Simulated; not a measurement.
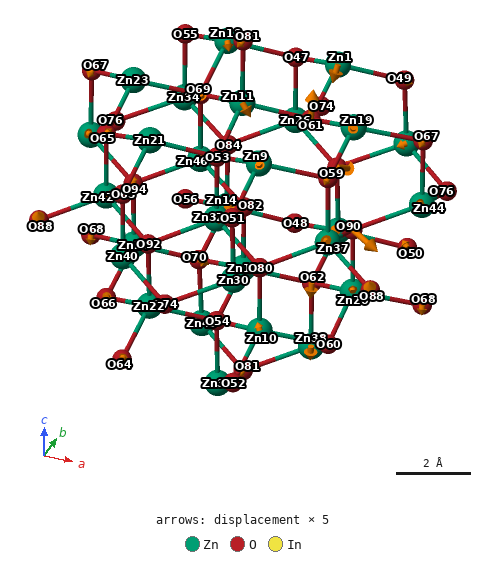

A relaxation of a defect cell of composition Zn46O48In. The starting structure is drawn; orange arrows show the displacements, magnified 5 times.

A ball-and-stick model of the atoms within 5.8 Å of the atom that moves most (axes of the cell of the calculation (origin shifted)), seen from a free direction.

The calculation used an electronic-structure code, DFT, PBEsol, PAW, plane waves. Set-up: plane-wave cutoff 420 eV; k-point mesh 1 × 1 × 1; mesh shifted by (0.25, 0.25, 0.25); collinear spin; atoms relaxed in a fixed cell; force threshold 0.03 eV/Å; at most 80 steps.

### What did the optimiser do to the structure, and how much energy did it gain?

The energy falls by 2.129 eV per cell of the calculation in 4 geometry steps. The largest force component goes from 2.3 to 0.015 eV/Å. The largest move is that of an O atom, 0.21 Å roughly along [−3 −1 −1]. By element the largest moves are O 0.21 Å, Zn 0.11 Å, In 0.04 Å. The lattice vectors keep their values. Among the contacts that change: O–Zn 1.995 → 1.881 Å, O–Zn 1.975 → 1.880 Å, O–Zn 1.882 → 1.966 Å, O–Zn 1.912 → 1.986 Å. Bond angles that change, for instance: O–Zn–O 107.8° → 118.7°, O–Zn–O 108.2° → 118.3°, Zn–O–Zn 107.6° → 115.8°. The run took 11 s on 1 × NVIDIA GB200 with 8 threads of Arm Neoverse-V2, peak memory 2.2 GiB.
